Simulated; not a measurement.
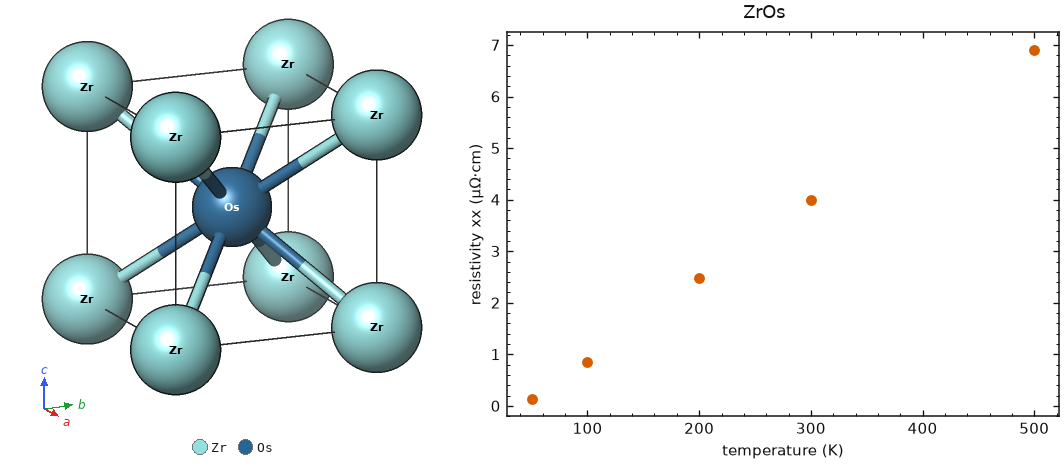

**Figure.** Resistivity xx against temperature for ZrOs, space group Pm-3m (No. 221) (cell built by us, not taken from a database). The conventional cell is drawn beside the plot.

The resistivity zz equals the resistivity xx.

The resistivity xx rises from 0.133 μΩ·cm at temperature 50 K to 6.906 μΩ·cm at 500 K. The transport lambda xx is 0.111. The transport lambda zz is 0.111. The plasma energy xx is 5.12 eV. The plasma energy zz is 5.12 eV.

Method: plane-wave density functional theory, PAW datasets, Methfessel-Paxton smearing 0.2 eV: resistivity and Hall coefficient from the Boltzmann equation with scattering by harmonic phonons alone, displaced supercell. Level: PBEsol, no spin polarisation.

| setting | value |
| --- | --- |
| PAW set | soft_2 |
| wave cutoff | 420 eV |
| k mesh | 10×10×10 |
| supercell | (2, 2, 2) |
| fine mesh | 20×20×20 |

Cell as given: a = 3.246 Å, b = 3.246 Å, c = 3.246 Å, α = 90.00°, β = 90.00°, γ = 90.00°; 2 atoms.

Note: no spin-orbit coupling, which matters for these elements; not converged in the fine mesh; small supercell, couplings not converged in it.

Input file:
```
crystal:
  lattice:
    - [3.2461279245, 0.0, 0.0]
    - [0.0, 3.2461279245, 0.0]
    - [0.0, 0.0, 3.2461279245]
  atoms:
    - { symbol: Zr, position: [0.0, 0.0, 0.0] }
    - { symbol: Os, position: [0.5, 0.5, 0.5] }
basis:
  ecutwfc: 420
  ecutrho_ratio: 4
kpoints:
  mp_grid: { grid: [10, 10, 10] }
hamiltonian:
  xc: pbesol
scf:
  occupations: { method: methfessel_paxton, width: 0.2 }
output: {}
phonons:
  supercell: [2, 2, 2]
  qpath:
    path:
      - [[0.0, 0.0, 0.0], [0.0, 0.5, 0.0], [0.5, 0.5, 0.0], [0.0, 0.0, 0.0], [0.5, 0.5, 0.5], [0.0, 0.5, 0.0]]
      - [[0.5, 0.5, 0.5], [0.5, 0.5, 0.0]]
    npoints: 6
  electrical_resistivity: { mesh: [20, 20, 20], temperatures: [50, 100, 200, 300, 500] }
  superconductivity: { mesh: [20, 20, 20], eliashberg_equations: false }
```

Command:
```bash
dft run input.yaml --threads 8 --pin off --max-ram 15360MiB --backend cpu --events-out ev --progress --plain --runs-dir out
```

The PBEsol phonon run behind this took 16 s of wall time on 8 threads of Intel Xeon 6975P-C (Granite Rapids), with a peak memory of 2.3 GiB. The host was shared, and the program was a development build.
